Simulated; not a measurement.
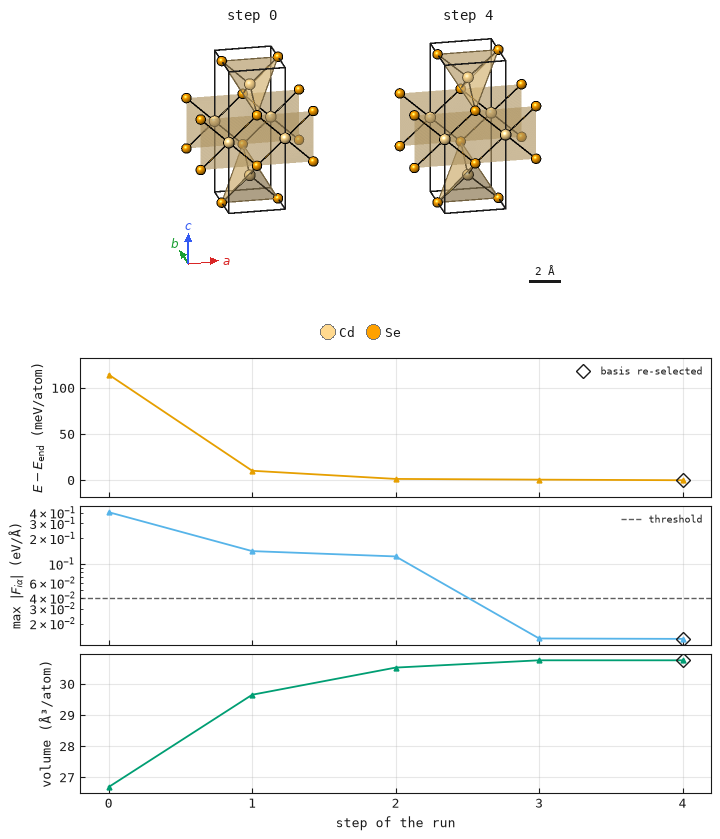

First and last geometry of a relaxation of solid CdSe (a generated structure, set up in Pmmm) (coarse preliminary run), with the history of the run. A polyhedral model of the cell of the calculation, seen from a free direction.

The calculation used DFT PBE, scalar-relativistic, plane waves, PAW. Set-up: plane-wave cutoff 420 eV; k-point mesh 4 × 4 × 2; occupations gaussian; smearing width 0.1 eV; no spin polarisation; cell and atoms relaxed; force threshold 0.04 eV/Å; at most 70 steps.

### What do the curves and the structures tell?

It converged. The largest moves relative to the cell, 0.072 Å, are those of Cd atoms. By element the largest moves are Cd 0.072 Å, Se 0.004 Å. The volume changes by +15.3 %, with a 3.789 → 4.095 Å (+8.1 %), b 4.277 → 4.360 Å (+1.9 %), c 9.882 → 10.339 Å (+4.6 %). Some distances before and after: Cd–Se 2.586 → 2.751 Å, Cd–Se 2.586 → 2.706 Å, Cd–Se 2.568 → 2.683 Å. Among the angles between lasting bonds that change: Cd–Se–Cd 85.8° → 81.7°, Se–Cd–Se 94.2° → 98.3°, Cd–Se–Cd 94.2° → 98.3°. The space group stays Pmmm (No. 47). After 3 accepted moves (4 points after the start) the energy has fallen by 115 meV per atom. The largest force component goes from 0.41 to 0.013 eV/Å. Pressure: 8.89 GPa at the start and 0.03 GPa at the end. At 1 point the geometry stayed and the basis and grid were re-selected for the new cell (energy shift of 0.6 meV per atom at most each time). The run took 53 s on 1 thread of Arm Neoverse V2 (shared host), peak memory 0.49 GiB.

| step | E − E(0), meV/atom | largest force component, eV/Å | pressure, GPa | volume, Å³/atom | note |
| --- | --- | --- | --- | --- | --- |
| 0 | 0.00 | 0.4073 | 8.89 | 26.693 |  |
| 1 | -104.24 | 0.1420 | 1.86 | 29.657 |  |
| 2 | -113.10 | 0.1230 | 0.39 | 30.529 |  |
| 3 | -113.88 | 0.0133 | 0.03 | 30.764 |  |
| 4 | -114.50 | 0.0132 | 0.03 | 30.764 | same geometry, new basis |

Limits of the set-up: the k-point mesh may be coarse for a cell with partly filled bands.
